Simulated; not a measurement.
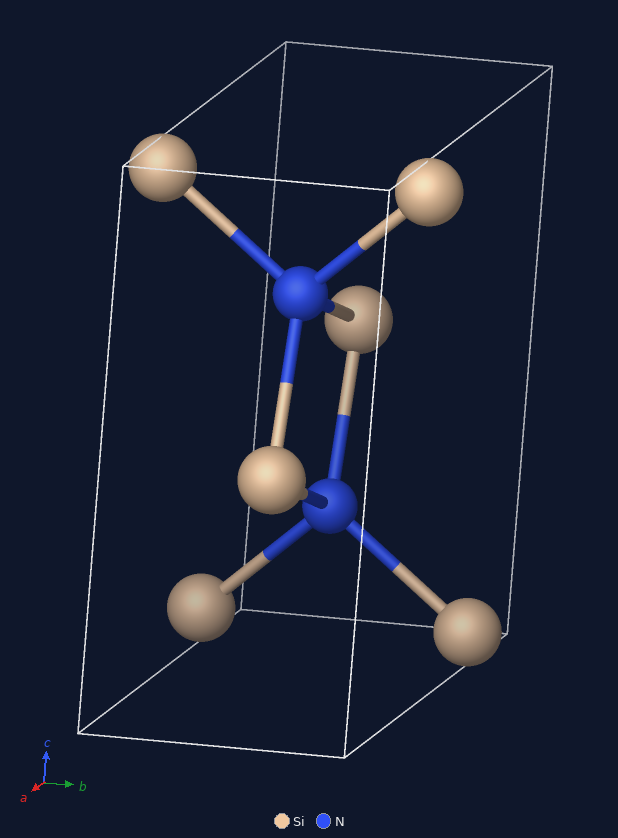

Ball-and-stick drawing of the structure, looking slightly off an axis. The frame is the conventional unit cell; atoms at its boundary are shown with their periodic copies. Cell: a = 4.90 Å, b = 2.78 Å, c = 5.62 Å, α = 90.00°, β = 103.98°, γ = 90.00°.

Origin of the cell: a structure type filled with these elements by a generator (whether the compound takes this form wasn't checked). Earlier steps of the study may have refined or changed the cell and positions. It was run through an electronic-structure code as a DFT input.

> Explain the picture.

The material is Si2N. It is primitive monoclinic, space group P2/m (No. 10). In the cell are 4 Si, 2 N, which makes 2 formula units. Taking every contact within bonding distance, one finds Si 3 and N 4.

The numbers come from an electronic-structure code, DFT PBE, scalar-relativistic, plane waves, PAW, using a kinetic-energy cutoff of 420 eV, k-points about 0.17 Å⁻¹ apart, Gaussian smearing of 0.1 eV, no spin polarisation.

> Is it conducting or gapped at this level?

No gap: in this calculation bands cross the Fermi level.

> List the Bader charges.

Si +1.09 to +1.25 e; N -2.33 e.

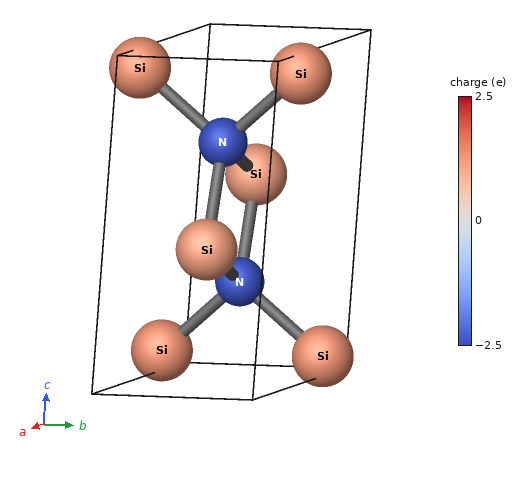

The atoms coloured by those charges. The run's cell of 6 atoms is drawn, so axes and origin can differ from the first picture.

> Is the structure relaxed at this level of theory?

Yes. All forces vanish to within 0.01 eV/Å. The pressure is 0.0 GPa, close to zero.

Cost: the PBE single point behind this (6 atoms in its input) needed 2.5 min (wall time) on one thread of Arm Neoverse V1, with a peak memory of 0.81 GiB. Command: `dft run input.yaml --threads 1 --pin off --max-ram 2560MiB --backend cpu --events-out ev --progress --plain --runs-dir out`. The host was shared, and the program was a development build.
